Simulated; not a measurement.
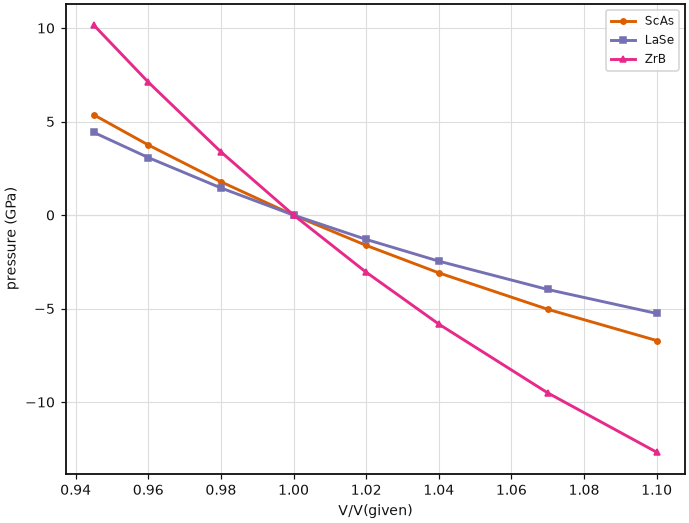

How it was computed, with an electronic-structure code: plane-wave density functional theory, PAW datasets, Gaussian smearing 0.05 eV: equation of state, the given cell scaled in volume with shape and atoms relaxed at each volume (as far as symmetry leaves them free); third-order Birch-Murnaghan fit. Level: PBE, no spin polarisation.

PAW set soft_2; wave cutoff 420 eV; symmetry use detected.

Figure. Pressure against V/V(given), with one curve for each compound, for LaSe, ScAs and ZrB (all in space group Fm-3m (No. 225)).

Settings that differ: ScAs: k mesh 10×10×10; LaSe: k mesh 10×10×10; ZrB: k mesh 12×12×12; V(given) differs: ScAs 20.61 Å³/atom, LaSe 28.46 Å³/atom, ZrB 14.74 Å³/atom.

The fitted equilibrium volumes, smallest first, are ZrB 14.75, ScAs 20.61, LaSe 28.46 Å³/atom. The fitted bulk moduli, smallest first, are LaSe 69, ScAs 85, ZrB 161 GPa. For ScAs, the pressure falls from 5.4 GPa at V/V(given) 0.945 to −6.7 GPa at 1.100, and changes sign near 1.000. For LaSe, the pressure falls from 4.420 GPa at V/V(given) 0.945 to −5.258 GPa at 1.100, and changes sign near 1.000. For ZrB, the pressure falls from 10.2 GPa at V/V(given) 0.945 to −12.7 GPa at 1.100, and changes sign near 1.000.

Time and hardware: 24 of the runs behind this (PBE single point; inputs of 2 atoms) needed 0.86 to 15 s of wall time each (median 1.3 s), on 2 threads of Arm Neoverse N1 or Arm Neoverse V1. Launch command of the longest: `dft run input.yaml --threads 2 --pin off --max-ram 3072MiB --backend cpu --events-out ev --progress --plain --runs-dir out`. The hosts were shared, and the program was a development build.
